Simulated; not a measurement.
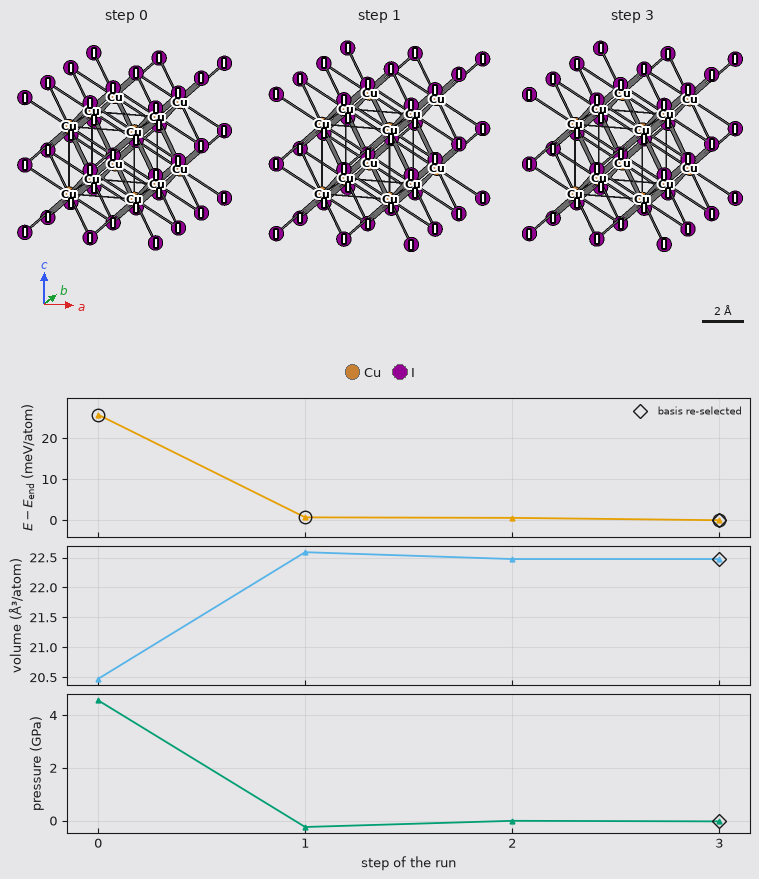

Frames of a relaxation of crystalline CuI (built on the CsCl type), marked on the history of the run. Style: ball-and-stick. Shown: the cell of the calculation, repeated 1 × 2 × 1 with one cell outlined, slightly off an axis.

These are results of DFT, PBEsol, plane waves, PAW, not measurements.

The input:
```yaml
crystal:
  lattice:
    - [3.4467903447, 0.0, 0.0]
    - [0.0, 3.4467903447, 0.0]
    - [0.0, 0.0, 3.4467903447]
  atoms:
    - { symbol: Cu, position: [0.0, 0.0, 0.0] }
    - { symbol: I, position: [0.5, 0.5, 0.5] }
kpoints:
  mp_grid: { grid: [6, 6, 6] }
hamiltonian:
  xc: pbesol
scf:
  occupations: { method: fermi_dirac, width: 0.03 }
relax:
  f_tol: 0.01
  cell: {}
  max_steps: 120
output:
  write_density: true
  write_potential: true
  elf: true
  volumetric_format: npy
```

Launched with:
```bash
dft run input.yaml --threads 2 --pin off --max-ram 2211MiB --backend cpu --events-out ev --progress --plain --runs-dir out
```

**What happens along the run?**

The energy falls by 25.8 meV per atom in 2 accepted moves (3 points after the start). All forces vanish by symmetry, so only the cell relaxes. The pressure goes from 4.56 to −0.02 GPa. At 1 point the geometry stayed and the basis and grid were re-selected for the new cell (energy shift of 0.6 meV per atom at most each time). No atom moves by more than 0.005 Å relative to the cell. Cell: a = b = c 3.447 → 3.556 Å (+3.2 %). Volume +9.8 %. Among the contacts that change: Cu1–I2 2.985 → 3.079 Å. The space group stays Pm-3m (No. 221). Energy changes below include the shifts from bases selected anew. From step 0 to 1: volume +10.3 %, energy −25.1 meV per atom. From step 1 to 3: volume −0.5 %, energy −0.7 meV per atom.

```tsv
step	E − E(0), meV/atom	pressure, GPa	volume, Å³/atom	note
0	0.00	4.56	20.475	
1	-25.07	-0.24	22.589	
2	-25.19	0.00	22.474	
3	-25.76	-0.02	22.474	same geometry, new basis
```

The PBEsol relaxation behind this (2 atoms in its input) took 2.8 s of wall time on 2 threads of Arm Neoverse V2, with a peak memory of 0.31 GiB. The host was shared, and the program was a development build.
